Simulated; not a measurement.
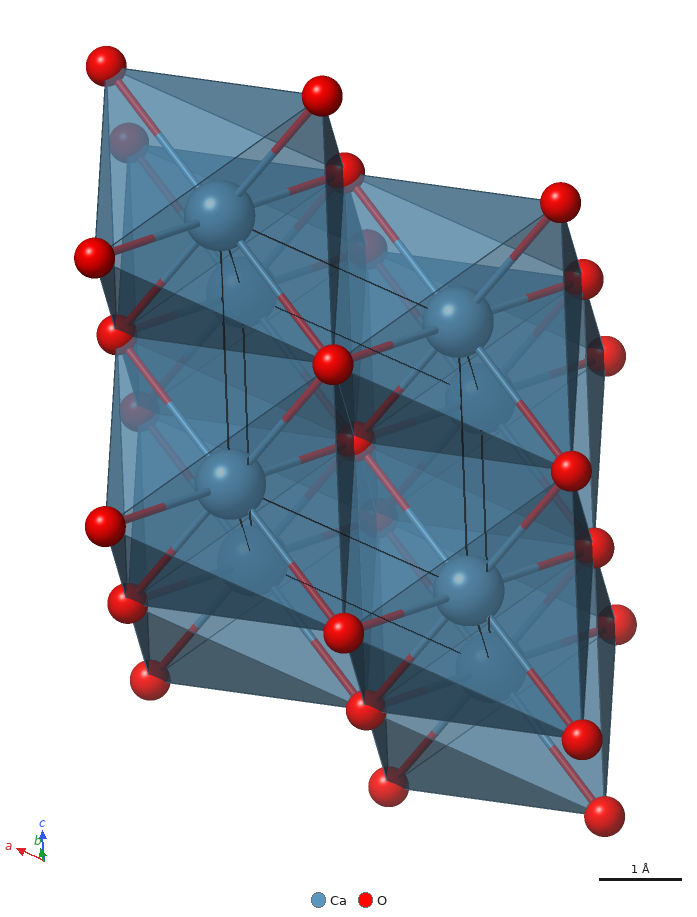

Polyhedral drawing of the structure, looking from a general direction. The frame is the simulation cell; atoms at its boundary are shown with their periodic copies. A few atoms beyond the faces are included.

This input was run:
```yaml
crystal:
  lattice:
    - [-0.0505059998, 2.3949951161, 2.3949951161]
    - [2.3949951161, -0.0505059998, 2.3949951161]
    - [2.3949951161, 2.3949951161, -0.0505059998]
  atoms:
    - { symbol: Ca, position: [0.0, 0.0, 0.0] }
    - { symbol: O, position: [0.5, 0.5, 0.5] }
kpoints:
  mp_grid: { grid: [10, 10, 10] }
  band_path:
    path:
      - [0.0, 0.0, 0.0]
      - [0.5, 0.0, 0.5]
      - [0.625, 0.25, 0.625]
      - [0.375, 0.375, 0.75]
      - [0.5, 0.5, 0.5]
      - [0.5, 0.25, 0.75]
      - [0.0, 0.5, 0.5]
    npoints: 1
hamiltonian:
  xc: pbe
scf:
  occupations: { method: fermi_dirac, width: 0.02 }
  n_extra_bands: 4
output:
  forces: true
  stress: true
  eigenvalues: true
```
Run as:
```sh
dft run input.yaml --threads 2 --pin off --max-ram 18432MiB --backend cpu --events-out ev --progress --plain --runs-dir out
```

Computed with DFT, PBE, plane waves, PAW. Settings: a kinetic-energy cutoff of 420 eV, 10×10×10 k-points, Fermi-Dirac smearing of 0.02 eV, no spin polarisation.

Question: Does it come out as a metal, or with a gap?

Answer: An insulator at this level, with a gap of 3.58 eV, indirect; the smallest direct gap is 3.98 eV.

Question: Which way would the volume go on relaxing?

Answer: The computed pressure is -0.6 GPa (stretched: it would shrink). The stress isn't hydrostatic: its largest component is 1.5 GPa in size.

Provenance: a structure type filled with these elements by a generator (whether the compound takes this form wasn't checked). The cell was then strained or its atoms displaced on purpose. It went into a calculation with the program.

Cost: the PBE single point behind this (2 atoms in its input) needed 1 s (wall time) on 2 threads of AMD EPYC 7R13 (Zen 3), with a peak memory of 0.45 GiB. The host was shared, and the program was a development build.
